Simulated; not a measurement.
**AlP: geometry relaxation (part 1 of 2)**

- system: AlP (P6₃mc, 4 atoms in the cell)
- method: DFT, PBE, PAW with the program's default frozen-core files, scalar-relativistic, no spin polarisation

The structure was built on a prototype by a generator; it need not be a known phase. Its volume is 0.67 times that of the source entry. It belongs to a series of runs on one base structure; here: wurtzite relaxed under pressure, PAW files. Figures and captions count atoms from 1; the log counts them from 0 in places.

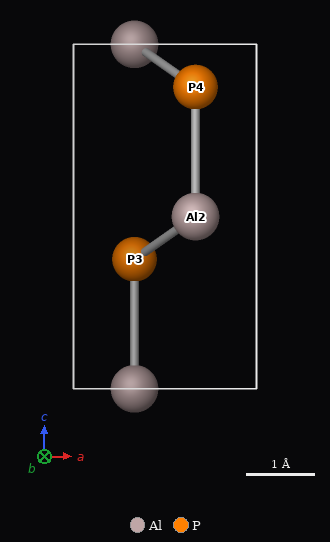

*The input geometry (ball-and-stick view of the cell of the calculation, along the b axis; atoms are numbered from 1 in the order of the input).*

Summary:

```csv
quantity,value
outcome,converged
space group (tolerance 0.01 Å),P6₃mc (186)
electrons treated,16
free energy,−2578.6583 eV
Fermi energy,17.216 eV
pressure,130.01 GPa
final volume,37.67 Å³
largest force (length of the vector) at the end,under 0.001 eV/Å
final cell,"a = 2.312 Å, b = 2.312 Å, c = 8.135 Å, α = 90.00°, β = 90.00°, γ = 120.00°"
hardware,"1 thread of Intel Xeon (Sapphire Rapids), 64 GiB of memory available, shared host"
wall time,78 s
peak memory,0.4 GiB
```

Notes:

The cell was relaxed to the target pressure of the input; what is minimised is then the enthalpy E + pV.

The input:
```yaml
crystal:
  lattice:
    - [3.1314102042, 0.0, 0.0]
    - [-1.5657051021, 2.7118807865, 0.0]
    - [0.0, 0.0, 5.1041986329]
  atoms:
    - { symbol: Al, position: [0.3333333333, 0.6666666667, 0.0] }
    - { symbol: Al, position: [0.6666666667, 0.3333333333, 0.5] }
    - { symbol: P, position: [0.3333333333, 0.6666666667, 0.376] }
    - { symbol: P, position: [0.6666666667, 0.3333333333, 0.876] }
kpoints:
  mp_grid: { grid: [11, 11, 6] }
scf:
  occupations: { method: fermi_dirac, width: 0.05 }
hamiltonian:
  xc: pbe
  pseudopotentials: { kind: paw }
output:
  forces: true
  stress: true
  eigenvalues: true
relax:
  f_tol: 0.005
  max_steps: 40
  cell: { p_target: 130.0, stress_tol: 0.065 }
```

Launched with:
```bash
dft run input.yaml --threads 1 --pin off --max-ram 3584MiB --backend cpu --events-out ev --progress --plain --runs-dir out
```

What the program printed:
```
Engine: dft, x86_64-unknown-linux-gnu
Pseudopotentials: kind: paw
Pseudopotential: Al, paw, valence charge 3, recommended cutoff 420 eV (normal), Al.paw
Pseudopotential: P, paw, valence charge 5, recommended cutoff 420 eV (normal), P.paw
Functional definition: PBE
  parameter kappa = 0.804
  parameter beta = 0.06672455060314922
  exchange = pbe_x(kappa = kappa, mu = beta*pi^2/3)
  correlation = pbe_c(beta = beta)
Crystal: 4 atoms, lattice volume = 43.345 Å³
Basis set: ecut = 420 eV, 845 PW (Γ), exchange–correlation on 48×48×72 points (8 copies of the dense FFT grid, shifted against one another)
Bands: 12, of which v1, the nominal top of the filled ones, is band 8 counted from 1 (7 counted from 0)
Symmetry: 12 space group operations
Space group: P63mc (ITA 186), of the structure as read, at distance tolerance 3.5e-5 Å
k-points: 64 of 726 (time reversal used)
Non-local potential: Al, projectors of the file, l = 0: 2, l = 1: 2, l = 2: 1
Non-local potential: P, projectors of the file, l = 0: 2, l = 1: 2, l = 2: 2
PAW form: soft (Blöchl's): semilocal exchange-correlation on the pseudo side does not see the compensation charge
PAW one-centre angular grid: Al, 110 points (default); XC on 64 Gauss nodes
PAW one-centre angular grid: P, 110 points (default); XC on 64 Gauss nodes
Initial density: superposition of atomic densities (neutral atoms: chi_scale 0, normalization atom), corrected by the library's trained network
Initial wavefunctions: pseudopotential atomic-orbital guess
Functional: x = pbe(κ = 0.804, μ = 0.2195149727645171), c = pbe(β = 0.06672455060314922)
SCF iter   1: F=—  HF=-2574.542852 eV  |F-HF|=—  |Δ(HF+E_count)|=         —  Δρ=4.40e-3  dr2=7.28e-3  ethr=1.77e-3  ⟨swp⟩=7.0  Hψ=6277  notcnv=0
preconditioner: auto → none  [metal: Δε(μ)=0.025 eV  Ē_g=10.666 eV  σ=0.050 eV  W_gap=0.12  n_scr=2 (ndim 8)  ℏωp=22.6 eV  f_vac=0.000  D(μ)=0.22/eV (n_scr^D=0)  sad-step TF]
SCF iter   2: F=—  HF=-2574.540641 eV  |F-HF|=—  |Δ(HF+E_count)|=   2.21e-3  Δρ=2.38e-3  dr2=2.15e-3  ethr=4.55e-5  ⟨swp⟩=2.3  Hψ=1660  notcnv=0
SCF iter   3: F=—  HF=-2574.540063 eV  |F-HF|=—  |Δ(HF+E_count)|=   5.78e-4  Δρ=2.60e-4  dr2=2.63e-5  ethr=1.35e-5  ⟨swp⟩=2.3  Hψ=1250  notcnv=0
SCF iter   4: F=—  HF=-2574.540157 eV  |F-HF|=—  |Δ(HF+E_count)|=   9.41e-5  Δρ=7.30e-5  dr2=1.60e-6  ethr=1.64e-7  ⟨swp⟩=2.4  Hψ=1237  notcnv=0
SCF iter   5: F=—  HF=-2574.540157 eV  |F-HF|=—  |Δ(HF+E_count)|=   2.03e-7  Δρ=2.20e-5  dr2=1.64e-7  ethr=1.00e-8  ⟨swp⟩=2.3  Hψ=1198  notcnv=0
SCF iter   6: F=-2574.540157 eV  HF=-2574.540157 eV  |F-HF|=2.77e-9  |Δ(HF+E_count)|=   3.45e-8  Δρ=4.52e-6  dr2=8.14e-9  ethr=6.25e-10  ⟨swp⟩=5.5  Hψ=3945  notcnv=0
SCF 1 converged in 6 iterations: F = -2574.540157 eV  dr2 = 8.14e-9
  greatest PAW one-centre occupation: 0.839 electrons in one spin orbital (limit 2), on the P atom at site 3 (counted from 0), in its partial waves of l = 0
relax step   1: F+E_penalty+E_count = -2574.54015712 eV  Δ(F+E_penalty+E_count) = +0.000e0 eV  max|allowed force component| = 5.895e-2 eV/Å  Δτ_max = 0.0000 Å  P = +193.282 GPa  Ω = 43.345 Å³  (6 SCF iters, dr2 threshold 1.00e-7 eV, accepted)
Crystal: 4 atoms, lattice volume = 49.734 Å³
Basis set: ecut = 420 eV, 989 PW (Γ), exchange–correlation on 48×48×72 points (8 copies of the dense FFT grid, shifted against one another)
Initial density: handed on by an earlier stage of this run
Initial wavefunctions: those handed on with the density
iter 1 solved again at ethr=6.41e-4 eV; its pass at ethr=3.10e-3 eV (dr2=1.03e-1 eV) is discarded
SCF iter   1: F=—  HF=-2580.686062 eV  |F-HF|=—  |Δ(HF+E_count)|=         —  Δρ=1.31e-2  dr2=1.02e-1  ethr=6.41e-4  ⟨swp⟩=1.2  Hψ=6466  notcnv=0
preconditioner: auto → none  [insulator: Δε(μ)=0.400 eV  Ē_g=10.148 eV  σ=0.050 eV  W_gap=0.96  n_scr=8 (ndim 8)  ℏωp=21.1 eV  f_vac=0.000  D(μ)=0.01/eV (n_scr^D=0)  ε∞_Penn≈5.3]
SCF iter   2: F=—  HF=-2580.642269 eV  |F-HF|=—  |Δ(HF+E_count)|=   4.38e-2  Δρ=4.79e-3  dr2=9.14e-3  ethr=6.39e-4  ⟨swp⟩=3.0  Hψ=1535  notcnv=0
SCF iter   3: F=—  HF=-2580.637407 eV  |F-HF|=—  |Δ(HF+E_count)|=   4.86e-3  Δρ=1.05e-3  dr2=3.46e-4  ethr=5.71e-5  ⟨swp⟩=3.0  Hψ=1531  notcnv=0
SCF iter   4: F=—  HF=-2580.637633 eV  |F-HF|=—  |Δ(HF+E_count)|=   2.26e-4  Δρ=9.83e-5  dr2=2.78e-6  ethr=2.16e-6  ⟨swp⟩=2.7  Hψ=1336  notcnv=0
SCF iter   5: F=-2580.637637 eV  HF=-2580.637637 eV  |F-HF|=9.55e-8  |Δ(HF+E_count)|=   3.41e-6  Δρ=1.80e-5  dr2=1.28e-7  ethr=2.50e-9  ⟨swp⟩=6.9  Hψ=4344  notcnv=0
SCF 2 converged in 5 iterations: F = -2580.637637 eV  dr2 = 1.28e-7
  greatest PAW one-centre occupation: 0.821 electrons in one spin orbital (limit 2), on the P atom at site 3 (counted from 0), in its partial waves of l = 0
relax step   2: F+E_penalty+E_count = -2580.63763699 eV  Δ(F+E_penalty+E_count) = -6.097e0 eV  max|allowed force component| = 6.722e-2 eV/Å  Δτ_max = 0.0004 Å  P = +118.645 GPa  Ω = 49.734 Å³  energy of the carried Pulay correction = -2.844e-3 eV  (5 SCF iters, dr2 threshold 4.00e-7 eV, accepted)
[... from here on the SCF iterations and repeated set-up lines of each step are left out, up to the last step ...]
SCF 3 converged in 4 iterations: F = -2579.798563 eV  dr2 = 7.07e-8
relax step   3: F+E_penalty+E_count = -2579.79856343 eV  Δ(F+E_penalty+E_count) = +8.391e-1 eV  max|allowed force component| = 1.211e-1 eV/Å  Δτ_max = 0.0034 Å  P = +128.981 GPa  Ω = 48.644 Å³  energy of the carried Pulay correction = -2.387e-3 eV  (4 SCF iters, dr2 threshold 4.00e-7 eV, accepted)
SCF 4 converged in 4 iterations: F = -2579.672970 eV  dr2 = 3.05e-8
relax step   4: F+E_penalty+E_count = -2579.67296950 eV  Δ(F+E_penalty+E_count) = +1.256e-1 eV  max|allowed force component| = 1.983e-1 eV/Å  Δτ_max = 0.0066 Å  P = +130.519 GPa  Ω = 48.482 Å³  energy of the carried Pulay correction = -2.318e-3 eV  (4 SCF iters, dr2 threshold 4.00e-7 eV, accepted)
SCF 5 converged in 5 iterations: F = -2579.604655 eV  dr2 = 2.77e-9
relax step   5: F+E_penalty+E_count = -2579.60465533 eV  Δ(F+E_penalty+E_count) = +6.831e-2 eV  max|allowed force component| = 3.872e-1 eV/Å  Δτ_max = 0.0181 Å  P = +130.990 GPa  Ω = 48.363 Å³  energy of the carried Pulay correction = -2.267e-3 eV  (5 SCF iters, dr2 threshold 4.00e-7 eV, accepted)
SCF 6 converged in 6 iterations: F = -2579.544699 eV  dr2 = 1.37e-9
relax step   6: F+E_penalty+E_count = -2579.54469878 eV  Δ(F+E_penalty+E_count) = +5.996e-2 eV  max|allowed force component| = 1.679e-1 eV/Å  Δτ_max = 0.0380 Å  P = +129.461 GPa  Ω = 48.156 Å³  energy of the carried Pulay correction = -2.179e-3 eV  (6 SCF iters, dr2 threshold 4.00e-7 eV, accepted)
SCF 7 converged in 6 iterations: F = -2579.058452 eV  dr2 = 4.64e-10
relax step   7: F+E_penalty+E_count = -2579.05845155 eV  Δ(F+E_penalty+E_count) = +4.862e-1 eV  max|allowed force component| = 6.273e-1 eV/Å  Δτ_max = 0.0358 Å  P = +129.826 GPa  Ω = 47.314 Å³  energy of the carried Pulay correction = -1.814e-3 eV  (6 SCF iters, dr2 threshold 4.00e-7 eV, accepted)
SCF 8 converged in 6 iterations: F = -2578.707247 eV  dr2 = 2.07e-9
relax step   8: F+E_penalty+E_count = -2578.70724676 eV  Δ(F+E_penalty+E_count) = +3.512e-1 eV  max|allowed force component| = 9.257e-1 eV/Å  Δτ_max = 0.0205 Å  P = +128.877 GPa  Ω = 46.657 Å³  energy of the carried Pulay correction = -1.524e-3 eV  (6 SCF iters, dr2 threshold 4.00e-7 eV, accepted)
SCF 9 converged in 6 iterations: F = -2578.218384 eV  dr2 = 7.96e-9
relax step   9: F+E_penalty+E_count = -2578.21838356 eV  Δ(F+E_penalty+E_count) = +4.889e-1 eV  max|allowed force component| = 5.785e-1 eV/Å  Δτ_max = 0.0404 Å  P = +124.902 GPa  Ω = 45.240 Å³  energy of the carried Pulay correction = -8.863e-4 eV  (6 SCF iters, dr2 threshold 4.00e-7 eV, accepted)
SCF 10 converged in 6 iterations: F = -2577.649264 eV  dr2 = 1.29e-8
relax step  10: F+E_penalty+E_count = -2577.64926445 eV  Δ(F+E_penalty+E_count) = +5.691e-1 eV  max|allowed force component| = 1.259e0 eV/Å  Δτ_max = 0.0438 Å  P = +124.586 GPa  Ω = 43.255 Å³  energy of the carried Pulay correction = +4.320e-5 eV  (6 SCF iters, dr2 threshold 4.00e-7 eV, accepted)
SCF 11 converged in 6 iterations: F = -2577.339676 eV  dr2 = 1.46e-8
relax step  11: F+E_penalty+E_count = -2577.33967582 eV  Δ(F+E_penalty+E_count) = +3.096e-1 eV  max|allowed force component| = 2.556e-1 eV/Å  Δτ_max = 0.0148 Å  P = +128.716 GPa  Ω = 41.118 Å³  energy of the carried Pulay correction = +1.092e-3 eV  (6 SCF iters, dr2 threshold 4.00e-7 eV, accepted)
SCF 12 converged in 6 iterations: F = -2576.946758 eV  dr2 = 2.37e-9
relax step  12: F+E_penalty+E_count = -2576.94675757 eV  Δ(F+E_penalty+E_count) = +3.929e-1 eV  max|allowed force component| = 2.371e-1 eV/Å  Δτ_max = 0.0189 Å  P = +138.052 GPa  Ω = 38.841 Å³  energy of the carried Pulay correction = +2.271e-3 eV  (6 SCF iters, dr2 threshold 4.00e-7 eV, accepted)
SCF 13 converged in 6 iterations: F = -2576.646419 eV  dr2 = 1.09e-7
relax step  13: F+E_penalty+E_count = -2576.64641897 eV  Δ(F+E_penalty+E_count) = +3.003e-1 eV  max|allowed force component| = 1.253e-1 eV/Å  Δτ_max = 0.0153 Å  P = +145.277 GPa  Ω = 37.326 Å³  energy of the carried Pulay correction = +3.091e-3 eV  (6 SCF iters, dr2 threshold 4.00e-7 eV, accepted)
SCF 14 converged in 6 iterations: F = -2576.749675 eV  dr2 = 3.99e-7
relax step  14: F+E_penalty+E_count = -2576.74967516 eV  Δ(F+E_penalty+E_count) = -1.033e-1 eV  max|allowed force component| = 2.320e-1 eV/Å  Δτ_max = 0.0097 Å  P = +144.175 GPa  Ω = 36.750 Å³  energy of the carried Pulay correction = +3.412e-3 eV  (6 SCF iters, dr2 threshold 4.00e-7 eV, accepted)
SCF 15 converged in 6 iterations: F = -2577.104575 eV  dr2 = 1.56e-7
relax step  15: F+E_penalty+E_count = -2577.10457461 eV  Δ(F+E_penalty+E_count) = -3.549e-1 eV  max|allowed force component| = 1.713e-1 eV/Å  Δτ_max = 0.0111 Å  P = +139.118 GPa  Ω = 36.759 Å³  energy of the carried Pulay correction = +3.406e-3 eV  (6 SCF iters, dr2 threshold 4.00e-7 eV, accepted)
SCF 16 converged in 6 iterations: F = -2577.175878 eV  dr2 = 7.07e-8
relax step  16: F+E_penalty+E_count = -2577.17587777 eV  Δ(F+E_penalty+E_count) = -7.130e-2 eV  max|allowed force component| = 1.870e-1 eV/Å  Δτ_max = 0.0048 Å  P = +137.527 GPa  Ω = 36.739 Å³  energy of the carried Pulay correction = +3.418e-3 eV  (6 SCF iters, dr2 threshold 4.00e-7 eV, accepted)
SCF 17 converged in 6 iterations: F = -2578.673517 eV  dr2 = 1.09e-7
relax step  17: F+E_penalty+E_count = -2578.67351735 eV  Δ(F+E_penalty+E_count) = -1.498e0 eV  max|allowed force component| = 7.763e-1 eV/Å  Δτ_max = 0.0118 Å  P = +111.763 GPa  Ω = 38.685 Å³  energy of the carried Pulay correction = +2.354e-3 eV  (6 SCF iters, dr2 threshold 4.00e-7 eV, rejected (line search))
SCF 18 converged in 9 iterations: F = -2577.538809 eV  dr2 = 5.31e-11
relax step  18: F+E_penalty+E_count = -2577.53880924 eV  Δ(F+E_penalty+E_count) = -3.629e-1 eV  max|allowed force component| = 2.190e-2 eV/Å  Δτ_max = 0.0029 Å  P = +131.721 GPa  Ω = 37.158 Å³  energy of the carried Pulay correction = +3.184e-3 eV  (9 SCF iters, accepted)
SCF 19 converged in 6 iterations: F = -2577.634032 eV  dr2 = 4.55e-10
relax step  19: F+E_penalty+E_count = -2577.63403156 eV  Δ(F+E_penalty+E_count) = -9.522e-2 eV  max|allowed force component| = 2.944e-3 eV/Å  Δτ_max = 0.0000 Å  P = +130.014 GPa  Ω = 37.274 Å³  energy of the carried Pulay correction = +3.120e-3 eV  (6 SCF iters, dr2 threshold 4.00e-7 eV, accepted)
SCF 20 converged in 6 iterations: F = -2577.635143 eV  dr2 = 9.63e-12
relax step  20: F+E_penalty+E_count = -2577.63514346 eV  Δ(F+E_penalty+E_count) = -1.112e-3 eV  max|allowed force component| = 2.378e-3 eV/Å  Δτ_max = 0.0001 Å  P = +130.002 GPa  Ω = 37.276 Å³  energy of the carried Pulay correction = +3.119e-3 eV  (6 SCF iters, dr2 threshold 3.47e-8 eV, accepted)
SCF 21 converged in 8 iterations: F = -2578.302008 eV  dr2 = 5.89e-13
relax step  21: F+E_penalty+E_count = -2578.30200755 eV  Δ(F+E_penalty+E_count) = -6.669e-1 eV  max|allowed force component| = 3.174e-1 eV/Å  Δτ_max = 0.0000 Å  P = +135.504 GPa  Ω = 37.276 Å³  stress off target by 1.74e1 GPa  SCF on the basis re-selected at this cell (its energy is not comparable with the rows above)  (8 SCF iters)
SCF 22 converged in 6 iterations: F = -2578.649291 eV  dr2 = 2.02e-9
relax step  22: F+E_penalty+E_count = -2578.64929135 eV  Δ(F+E_penalty+E_count) = -3.473e-1 eV  max|allowed force component| = 2.981e-2 eV/Å  Δτ_max = 0.0050 Å  P = +130.142 GPa  Ω = 37.656 Å³  energy of the carried Pulay correction = -2.569e-4 eV  (6 SCF iters, dr2 threshold 4.00e-7 eV, accepted)
SCF 23 converged in 6 iterations: F = -2578.658615 eV  dr2 = 4.85e-11
relax step  23: F+E_penalty+E_count = -2578.65861475 eV  Δ(F+E_penalty+E_count) = -9.323e-3 eV  max|allowed force component| = 1.124e-2 eV/Å  Δτ_max = 0.0004 Å  P = +129.989 GPa  Ω = 37.667 Å³  energy of the carried Pulay correction = -2.629e-4 eV  (6 SCF iters, dr2 threshold 1.82e-7 eV, accepted)
SCF 24 converged in 6 iterations: F = -2578.657945 eV  dr2 = 1.09e-11
relax step  24: F+E_penalty+E_count = -2578.65794521 eV  Δ(F+E_penalty+E_count) = +6.695e-4 eV  max|allowed force component| = 8.929e-6 eV/Å  Δτ_max = 0.0001 Å  P = +129.999 GPa  Ω = 37.666 Å³  energy of the carried Pulay correction = -2.625e-4 eV  (6 SCF iters, dr2 threshold 7.89e-9 eV, accepted)
Basis set: ecut = 420 eV, 723 PW (Γ), exchange–correlation on 32×32×120 points (8 copies of the dense FFT grid, shifted against one another)
iter 1 solved again at ethr=1.69e-7 eV; its pass at ethr=3.10e-3 eV (dr2=2.71e-5 eV) is discarded
SCF iter   1: F=—  HF=-2578.658226 eV  |F-HF|=—  |Δ(HF+E_count)|=         —  Δρ=3.27e-5  dr2=4.42e-8  ethr=1.69e-7  ⟨swp⟩=3.0  Hψ=8502  notcnv=0
SCF iter   2: F=—  HF=-2578.658292 eV  |F-HF|=—  |Δ(HF+E_count)|=   6.57e-5  Δρ=1.72e-5  dr2=2.12e-8  ethr=2.76e-10  ⟨swp⟩=2.2  Hψ=1309  notcnv=0
SCF iter   3: F=—  HF=-2578.658292 eV  |F-HF|=—  |Δ(HF+E_count)|=   4.47e-8  Δρ=8.07e-6  dr2=5.05e-9  ethr=1.33e-10  ⟨swp⟩=2.0  Hψ=1105  notcnv=0
SCF iter   4: F=—  HF=-2578.658292 eV  |F-HF|=—  |Δ(HF+E_count)|=   1.22e-8  Δρ=1.39e-6  dr2=2.07e-10  ethr=3.16e-11  ⟨swp⟩=2.2  Hψ=1126  notcnv=0
iter 5 did not close the SCF: its close was put off for the readings that it lacked (scf_convergence_deferred on its scf_iter line)
SCF iter   5: F=-2578.658292 eV  HF=-2578.658292 eV  |F-HF|=2.96e-11  |Δ(HF+E_count)|=  3.41e-10  Δρ=2.62e-7  dr2=4.03e-11  ethr=1.30e-12  ⟨swp⟩=2.3  Hψ=1199  notcnv=0
SCF iter   6: F=-2578.658292 eV  HF=-2578.658292 eV  |F-HF|=0.00e0  |Δ(HF+E_count)|=  1.05e-11  Δρ=8.13e-8  dr2=2.04e-12  ethr=1.00e-12  ⟨swp⟩=3.1  Hψ=2755  notcnv=0
SCF 25 converged in 6 iterations: F = -2578.658292 eV  dr2 = 2.04e-12
relax step  25: F+E_penalty+E_count = -2578.65829197 eV  Δ(F+E_penalty+E_count) = -3.468e-4 eV  max|allowed force component| = 8.912e-5 eV/Å  Δτ_max = 0.0000 Å  P = +130.014 GPa  Ω = 37.666 Å³  stress off target by 3.83e-2 GPa  SCF on the basis re-selected at this cell (its energy is not comparable with the rows above)  (6 SCF iters)
```

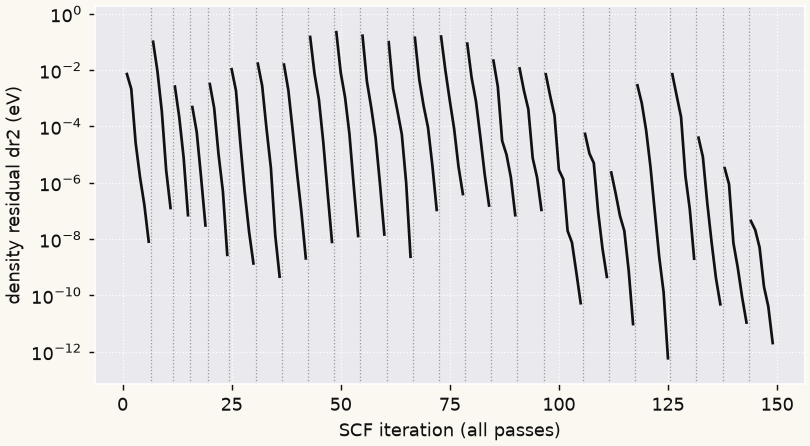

*Convergence of the self-consistent field: density residual dr2 against the SCF iteration. The dotted lines part the SCF passes of the relaxation: geometry steps, rejected trials and re-solves on a re-selected basis.*

The 25 passes take 4 to 9 iterations each, 149 in all.

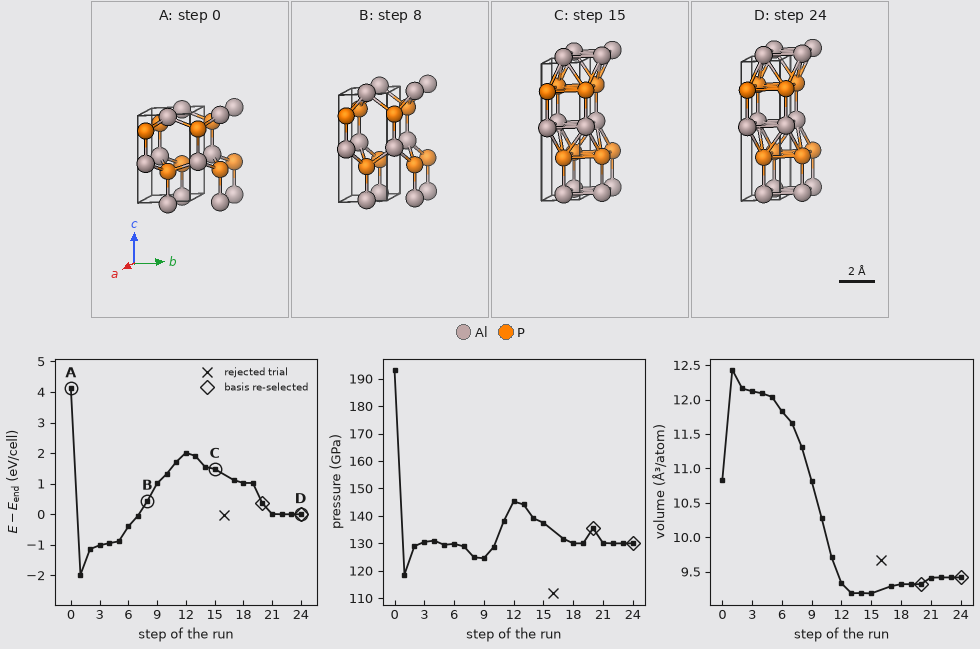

*Frames of the relaxation (ball-and-stick view of the cell of the calculation, repeated 2 × 2 × 1, seen slightly off an axis) above the curves, on which the letters mark them (the first geometry is step 0 here and step 1 in the log).*
